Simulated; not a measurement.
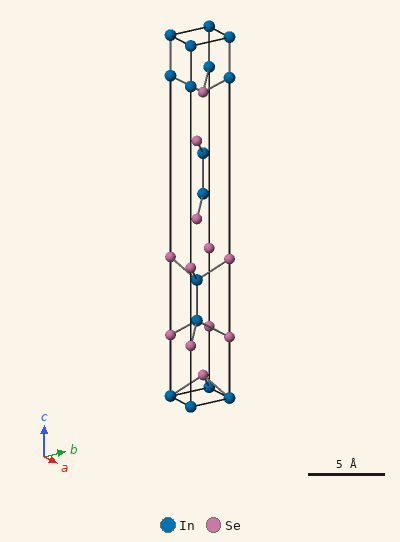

Figure 1. The structure as given in the input (ball-and-stick view of the cell 3 times as large as that of the calculation, set on its symmetry axes, seen slightly off an axis).

**Band-structure calculation of InSe**

The run: band-structure calculation of InSe (4 atoms in the cell). Method and program: DFT, LDA, all-electron LAPW, scalar-relativistic, no spin polarisation.

### Input file
```yaml
crystal:
  lattice:
    - [1.9874512734, 1.1474555277, 8.1277512801]
    - [-1.9874512734, 1.1474555277, 8.1277512801]
    - [0.0, -2.2949110554, 8.1277512801]
  atoms:
    - { symbol: In, position: [-0.0005544345, -0.0005544345, -0.0005544345] }
    - { symbol: In, position: [0.1119220368, 0.1119220368, 0.1119220368] }
    - { symbol: Se, position: [0.6141719878, 0.6141719878, 0.6141719878] }
    - { symbol: Se, position: [0.8304604099, 0.8304604099, 0.8304604099] }
kpoints:
  mp_grid: { grid: [7, 7, 7] }
  band_path:
    path:
      - [0.0, 0.0, 0.0]
      - [-0.5, -0.5, -0.5]
      - [-0.5, -0.1799540558, -0.8200459442]
      - [-0.1799540558, 0.1799540558, -0.5]
      - [0.0, 0.0, -0.5]
      - [0.0, 0.0, 0.0]
      - [0.0, 0.3399770279, -0.3399770279]
      - [-0.3399770279, 0.0, -0.6600229721]
      - [-0.5, 0.0, -0.5]
    npoints: 14
scf:
  occupations: { method: fermi_dirac, width: 0.02 }
hamiltonian:
  xc: lda
  pseudopotentials: { kind: all_electron, lapw: { basis_error: 0.0005 } }
output:
  forces: true
  stress: true
  eigenvalues: true
  populations: true
```

Command:
```bash
dft run input.yaml --threads 1 --pin off --max-ram 3072MiB --backend cpu --events-out ev --progress --plain --runs-dir out
```

### What the program printed
```
In: projections on atomic orbitals take those of the free atom 1s2 2s2 2p6 3s2 3p6 3d10 4s2 4p6 4d10 5s2 5p1, of charge +0.00 (hamiltonian.pseudopotentials.projection_atoms)
Se: projections on atomic orbitals take those of the free atom 1s2 2s2 2p6 3s2 3p6 3d10 4s2 4p4, of charge +0.00 (hamiltonian.pseudopotentials.projection_atoms)
LAPW: plane waves up to 8.860 Å⁻¹, error target 5.0e-4 eV per atom; small_component_spin mean_spin; Se in spheres of 1.263 Å, 24 of its electrons in bands, Dirac shells []; In in spheres of 1.358 Å, 21 of its electrons in bands, Dirac shells [] (how accurate: hamiltonian.pseudopotentials.lapw.basis_error, Limitations)
Engine: dft, aarch64-unknown-linux-gnu
Pseudopotentials: kind: all_electron
Pseudopotential: In, LAPW, valence charge 21, lapw/all_electron/scalar/gaussian/In, Koelling and Harmon's equation, gaussian nucleus
Pseudopotential: Se, LAPW, valence charge 24, lapw/all_electron/scalar/gaussian/Se, Koelling and Harmon's equation, gaussian nucleus
Functional definition: SPW92
  exchange = slater_x
  correlation = pw_c
Crystal: 4 atoms, lattice volume = 111.213 Å³
Basis set: ecut = 299.08812309529253 eV, 1325 PW (Γ), FFT grids on a1−a3, a2−a3, a3, exchange–correlation at level 2
Bands: 54, of which v1, the nominal top of the filled ones, is band 45 counted from 1 (44 counted from 0)
Symmetry: 6 space group operations
Space group: R3m (ITA 160), of the structure as read, at distance tolerance 4.8e-5 Å
k-points: 44 of 343 (time reversal used)
Non-local potential: In, projectors of the file, none
Non-local potential: Se, projectors of the file, none
Initial density: superposition of atomic densities (chi_scale 0.1, normalization cell, long waves 21 % of neutral atoms (reshape's long-wave potential 1.21 eV rms, cloud 2.62 Å wide))
Initial wavefunctions: plane waves of lowest kinetic energy (no species holds an atomic orbital)
Functional: x = slater, c = lda
iter 1 solved again at ethr=1.58e-3 eV; its pass at ethr=1.00e-1 eV (dr2=1.42e0 eV) is discarded
SCF iter   1: F=—  HF=-451893.231750 eV  |F-HF|=—  |Δ(HF+E_count)|=         —  Δρ=2.53e-2  dr2=1.42e0  ethr=1.58e-3  ⟨swp⟩=2.0  Hψ=15076  notcnv=0
preconditioner: auto → Resta (q_TF=auto, 2.634 Å⁻¹)  ε∞=3.1  [insulator: Δε(μ)=0.799 eV  Ē_g=14.930 eV  σ=0.020 eV  W_gap=1.00  n_scr=36 (ndim 8)  ℏωp=21.7 eV  f_vac=0.119  D(μ)=0.00/eV (n_scr^D=0)  ε∞_Penn≈3.1]
SCF iter   2: F=—  HF=-451892.811765 eV  |F-HF|=—  |Δ(HF+E_count)|=   4.20e-1  Δρ=1.15e-2  dr2=2.19e-1  ethr=1.58e-3  ⟨swp⟩=3.0  Hψ=7375  notcnv=0
SCF iter   3: F=—  HF=-451892.762396 eV  |F-HF|=—  |Δ(HF+E_count)|=   4.94e-2  Δρ=6.44e-3  dr2=7.08e-2  ethr=2.44e-4  ⟨swp⟩=2.1  Hψ=7264  notcnv=0
iter 4 solved again at ethr=3.44e-6 eV; its pass at ethr=7.87e-5 eV (dr2=3.10e-3 eV) is discarded
SCF iter   4: F=—  HF=-451892.747637 eV  |F-HF|=—  |Δ(HF+E_count)|=         —  Δρ=1.14e-3  dr2=3.09e-3  ethr=3.44e-6  ⟨swp⟩=2.0  Hψ=12101  notcnv=0
the basis was enlarged: its passes take 482.4 KiB over the memory plan, 1 of 1 planned eigensolver slots
SCF iter   5: F=—  HF=-451892.746249 eV  |F-HF|=—  |Δ(HF+E_count)|=   1.39e-3  Δρ=3.30e-4  dr2=2.00e-4  ethr=3.44e-6  ⟨swp⟩=2.0  Hψ=6871  notcnv=0
SCF iter   6: F=—  HF=-451892.746202 eV  |F-HF|=—  |Δ(HF+E_count)|=   4.65e-5  Δρ=1.49e-4  dr2=3.27e-5  ethr=2.22e-7  ⟨swp⟩=2.0  Hψ=6864  notcnv=0
SCF iter   7: F=—  HF=-451892.746210 eV  |F-HF|=—  |Δ(HF+E_count)|=   8.03e-6  Δρ=5.51e-5  dr2=5.77e-6  ethr=3.64e-8  ⟨swp⟩=2.0  Hψ=6866  notcnv=0
SCF iter   8: F=—  HF=-451892.746210 eV  |F-HF|=—  |Δ(HF+E_count)|=   9.19e-8  Δρ=1.63e-5  dr2=5.45e-7  ethr=6.41e-9  ⟨swp⟩=2.8  Hψ=6920  notcnv=0
SCF iter   9: F=-451892.746211 eV  HF=-451892.746211 eV  |F-HF|=4.20e-8  |Δ(HF+E_count)|=   2.51e-7  Δρ=5.16e-6  dr2=4.90e-8  ethr=6.05e-10  ⟨swp⟩=3.0  Hψ=7026  notcnv=0
SCF 1 converged in 9 iterations: F = -451892.746211 eV  dr2 = 4.90e-8
```

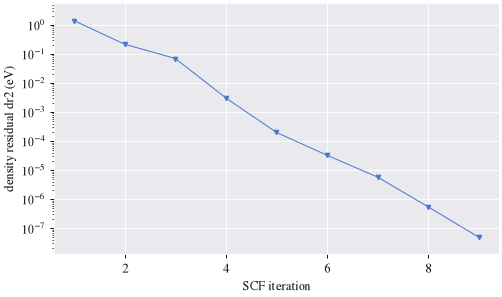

Figure 2. Convergence of the self-consistent field: density residual dr2 against the SCF iteration. The residual falls at every step.

```
NSCF: frozen V_eff on 113 k-points
SCF converged after 9 iterations
Free energy (F): -451892.746211 eV
Harris-Foulkes:  -451892.746211 eV  (|F-HF|=4.20e-8)
Internal energy: -451892.746211 eV  (E = F + TS)
E sigma→0 (E₀):  -451892.746211 eV
Fermi energy:    9.658948 eV
--- Per-component energies (eV) ---
  E_band       = -4426.741372
  E_kinetic    = 470752.947603
  E_xc         = -13039.033046
  E_electrostatic = -909606.660768  (all electrons and nuclei)
  E_smearing   = -0.000000  (= −TS)
  E_closure    = 0.000000  (closes the sum)
  E_atoms      = -451876.093938  (free atoms, spherical and without spin; not in F)
  Σ components = -451892.746211   (vs F -451892.746211, Δ=0.00e0)
  Basis errors (estimates in eV, not in F): energy 2.2e-4 per atom: plane waves 1.9e-4 (1.1e-4 summed), levels above the bands 1.2e-178, relativity 4.0e-9, radial functions 2.1e-5, core shells 3.3e-7; eigenvalues (radial functions only) 2.9e-7; not estimated: angular momenta, meshes, grids; target (lapw.basis_error) 5.0e-4; muffin-tin radii Se 1.263 Å, In 1.358 Å
--- Forces (eV/Å), atoms counted from 1 ---
  atom   1  In    -0.00000000    -0.00000000     0.00130016
  atom   2  In    -0.00000000    -0.00000000    -0.00095221
  atom   3  Se     0.00000000     0.00000000    -0.00227802
  atom   4  Se     0.00000000     0.00000000     0.00193187
  max |Σ_I F_I| component: 1.81e-6 eV/Å
--- Stress (GPa, compression-positive) ---
        0.017820      -0.000000       0.000000
       -0.000000       0.017820      -0.000000
        0.000000      -0.000000      -0.006739
  P = ⅓ Tr σ = 0.0096 GPa (0.096 kbar)
--- Band table (eV; the first three rows and the last of 44) ---
  k-point 0: bands = ["-197.4274", "-197.4272", "-137.4744", "-137.4744", "-137.4733", "-137.4733", "-137.4445", "-137.4429", "-105.6292", "-105.6264", "-64.2374", "-64.2374", "-64.2344", "-64.2344", "-64.2226", "-64.1923", "-38.2388", "-38.2388", "-38.2374", "-38.2374", "-38.2133", "-38.2133", "-38.2128", "-38.2128", "-38.2039", "-38.2029", "-5.4091", "-5.1838", "-5.1838", "-5.0793", "-5.0793", "-5.0714", "-5.0714", "-4.8882", "-4.8745", "-4.8745", "-4.3814", "-3.8027", "2.8134", "6.0133", "7.7267", "8.0590", "8.0590", "8.2299", "8.2299", "11.2275", "11.4421", "13.7139", "13.7139", "14.5453", "14.8473", "14.8473", "17.0121", "18.0996"]
  k-point 1: bands = ["-197.4274", "-197.4272", "-137.4744", "-137.4744", "-137.4733", "-137.4733", "-137.4445", "-137.4429", "-105.6292", "-105.6264", "-64.2375", "-64.2374", "-64.2344", "-64.2344", "-64.2226", "-64.1923", "-38.2388", "-38.2388", "-38.2374", "-38.2373", "-38.2133", "-38.2133", "-38.2128", "-38.2127", "-38.2039", "-38.2028", "-5.4139", "-5.2767", "-5.1816", "-5.1816", "-5.0788", "-5.0637", "-5.0588", "-4.9194", "-4.8763", "-4.8009", "-4.1244", "-3.6076", "2.9744", "5.5474", "6.8107", "7.6999", "7.7912", "8.0164", "8.3009", "11.5510", "12.1500", "12.9975", "13.9069", "14.0453", "14.9903", "15.3097", "16.4636", "17.8311"]
  k-point 2: bands = ["-197.4274", "-197.4272", "-137.4744", "-137.4744", "-137.4733", "-137.4733", "-137.4445", "-137.4429", "-105.6292", "-105.6264", "-64.2376", "-64.2375", "-64.2346", "-64.2344", "-64.2226", "-64.1923", "-38.2388", "-38.2386", "-38.2373", "-38.2372", "-38.2133", "-38.2133", "-38.2128", "-38.2127", "-38.2038", "-38.2028", "-5.4820", "-5.3427", "-5.3317", "-5.1811", "-5.0936", "-5.0290", "-5.0254", "-4.9362", "-4.8797", "-4.7369", "-3.5748", "-3.1659", "3.1933", "4.5425", "5.4977", "7.3171", "7.4201", "7.5582", "8.3123", "11.0546", "11.5237", "13.2398", "13.7189", "14.1489", "15.8434", "15.9917", "16.4166", "17.2230"]
  k-point 43: bands = ["-197.4274", "-197.4272", "-137.4744", "-137.4744", "-137.4733", "-137.4733", "-137.4445", "-137.4429", "-105.6292", "-105.6264", "-64.2375", "-64.2374", "-64.2344", "-64.2344", "-64.2226", "-64.1923", "-38.2388", "-38.2388", "-38.2374", "-38.2373", "-38.2133", "-38.2133", "-38.2128", "-38.2127", "-38.2039", "-38.2028", "-5.4110", "-5.2596", "-5.2063", "-5.1820", "-5.0787", "-5.0635", "-5.0588", "-4.9272", "-4.8760", "-4.8010", "-3.9648", "-3.7789", "3.3120", "5.0100", "6.9288", "7.1561", "7.7067", "8.1161", "9.3364", "10.8896", "12.1701", "13.0484", "13.7719", "14.1939", "15.4852", "15.6369", "16.7044", "17.7261"]
--- Löwdin populations: 4 sites ---
  site symbol       q [e]
     0     In     48.8480
     1     In     48.8475
     2     Se     34.1056
     3     Se     34.0979
  spilling = 0.000609 (of n_electrons = 166.000000)
```

### File populations.tsv
```
# site	symbol	l	j	q
# orbitals = lowdin
# n_electrons = 166.000000
# spilling = 0.000609
# projection_atom_In: 1s2 2s2 2p6 3s2 3p6 3d10 4s2 4p6 4d10 5s2 5p1
# projection_atom_Se: 1s2 2s2 2p6 3s2 3p6 3d10 4s2 4p4
0	In	0_1S	-	1.999998
0	In	0_2S	-	1.999933
0	In	0_3S	-	1.998946
0	In	0_4S	-	1.985847
0	In	0_5S	-	1.139147
0	In	1_2P	-	5.999999
0	In	1_3P	-	5.999929
0	In	1_4P	-	5.994341
0	In	1_5P	-	1.746456
0	In	2_3D	-	9.999985
0	In	2_4D	-	9.983406
1	In	0_1S	-	1.999998
1	In	0_2S	-	1.999933
1	In	0_3S	-	1.998943
1	In	0_4S	-	1.985807
1	In	0_5S	-	1.139166
1	In	1_2P	-	5.999999
1	In	1_3P	-	5.999929
1	In	1_4P	-	5.994322
1	In	1_5P	-	1.746159
1	In	2_3D	-	9.999985
1	In	2_4D	-	9.983282
2	Se	0_1S	-	1.999990
2	Se	0_2S	-	1.999558
2	Se	0_3S	-	1.991402
2	Se	0_4S	-	1.741439
2	Se	1_2P	-	5.999990
2	Se	1_3P	-	5.998708
2	Se	1_4P	-	4.375174
2	Se	2_3D	-	9.999291
3	Se	0_1S	-	1.999990
3	Se	0_2S	-	1.999555
3	Se	0_3S	-	1.991345
3	Se	0_4S	-	1.739053
3	Se	1_2P	-	5.999990
3	Se	1_3P	-	5.998696
3	Se	1_4P	-	4.369993
3	Se	2_3D	-	9.999290
```

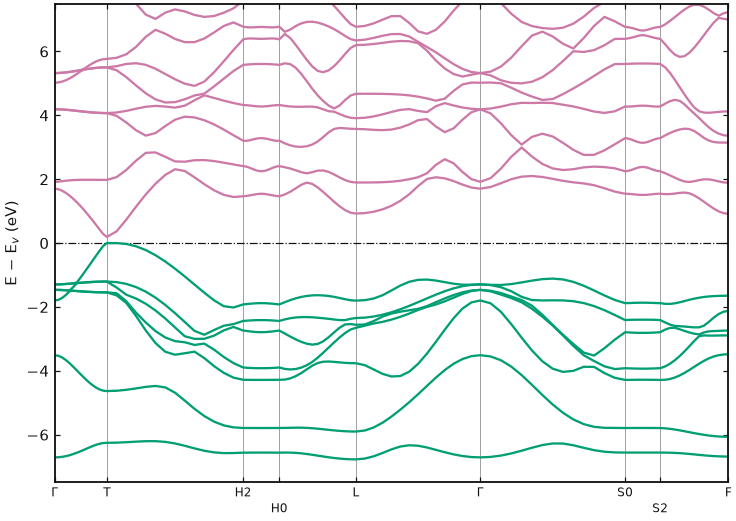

Figure 3. Band structure along Γ–T–H2–H0–L–Γ–S0–S2–F, with energies from the valence-band top. There is a gap of 0.19 eV on this path, direct, at T.

### Key numbers

```json
{"quantity": "outcome", "value": "converged"}
{"quantity": "space group (tolerance 0.01 Å)", "value": "R3m (160)"}
{"quantity": "electrons in bands", "value": "90"}
{"quantity": "free energy", "value": "−451892.7462 eV"}
{"quantity": "Fermi energy", "value": "9.659 eV"}
{"quantity": "pressure", "value": "0.01 GPa"}
{"quantity": "electronic character", "value": "gap of 0.19 eV"}
{"quantity": "largest force (length of the vector)", "value": "0.002 eV/Å"}
{"quantity": "hardware", "value": "1 thread of Arm Neoverse V2, 24 GiB of memory available, shared host"}
{"quantity": "wall time", "value": "3.2 min"}
{"quantity": "peak memory", "value": "0.66 GiB"}
```
